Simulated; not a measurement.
System: MnPd3.

```
Mn Pd
1.0
     3.92328    0.00000    0.00000
     0.00000    3.92328    0.00000
     0.00000    0.00000    3.92328
Mn Pd
1 3
Cartesian
  0.0000 0.0000 0.0000
  0.0000 1.9616 1.9616
  1.9616 0.0000 1.9616
  1.9616 1.9616 0.0000
```

Space group Pm-3m; started from the Cu3Au (L1_2)_221 prototype, which need not be the ambient phase; spin-polarised.

Theory: DFT PBE, scalar-relativistic, plane waves, PAW.

What can the converged valence pseudo-density, electron localisation function and spin density tell about the bonding?

Mn–Pd (2.77 Å): the density is about 0.25 e/Å³ at the midpoint; the ELF is about 0.25 at the midpoint: no shared electron pair shows on this line.
The largest spin moments sit on Mn: +4.0 μB in one cell of 4 atoms, with smaller moments on Pd (up to +0.21 μB): parallel main moments, as the calculation's own cell holds one site of this kind. The cell of the calculation (4 atoms) carries 4.7 μB of net spin moment.

Does the calculation give a band gap?

It is metallic or semimetallic at this level of theory: no gap opens.

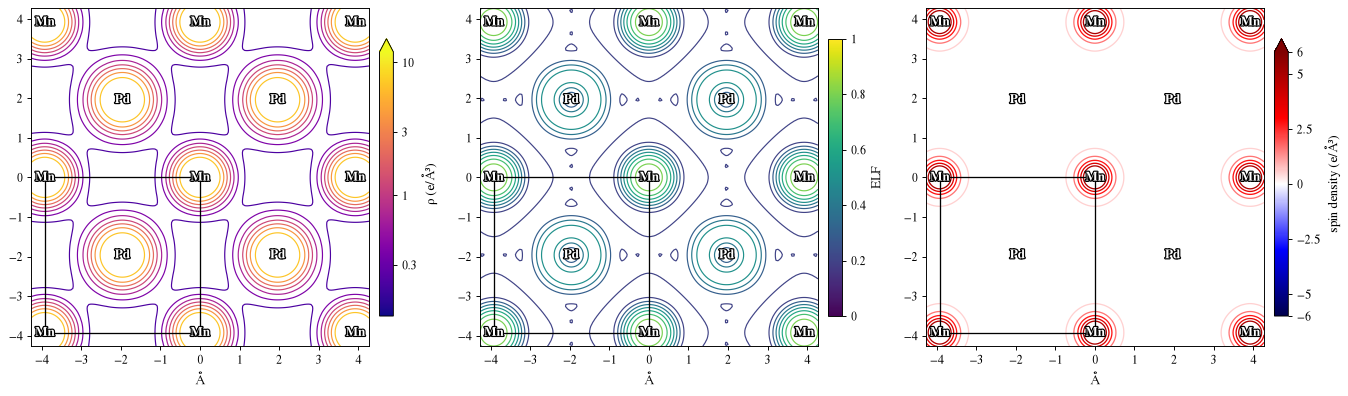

Computed valence pseudo-density, electron localisation function and spin density on the (100) plane of the conventional cell, in this order. 

In a PAW calculation such maps are meaningful between the atoms, not at the nuclei.

The PBE cell relaxation behind this (4 atoms in its input) took 3.3 min (wall time) on one thread of Arm Neoverse V1, with a peak memory of 0.58 GiB. Launch command: `dft run input.yaml --threads 1 --pin off --max-ram 2560MiB --backend cpu --events-out ev --progress --plain --runs-dir out`. The host was shared, and the program was a development build.
